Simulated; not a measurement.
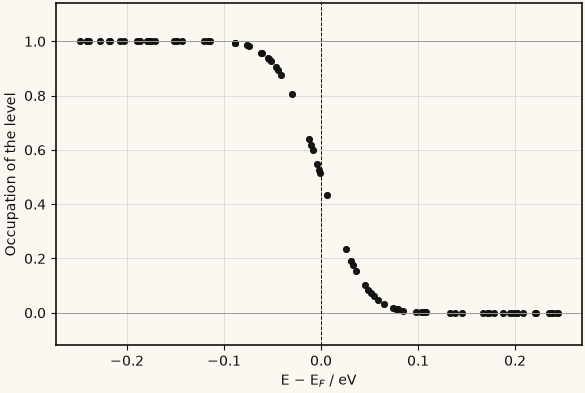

Occupations of the one-electron levels of the k mesh against their energy, from a run on Tc, space group Im-3m, 1 atom in the cell, with the program.

Q: Name the smearing function and its width.

A: Gaussian smearing with a width of 0.05 eV. The occupations stay between 0 and 1 and die off fast, as an error function; the slope at the Fermi level is 1/(√π × width).

The run behind this took 14 s of wall time on 4 threads (processor not recorded). The program was a development build.
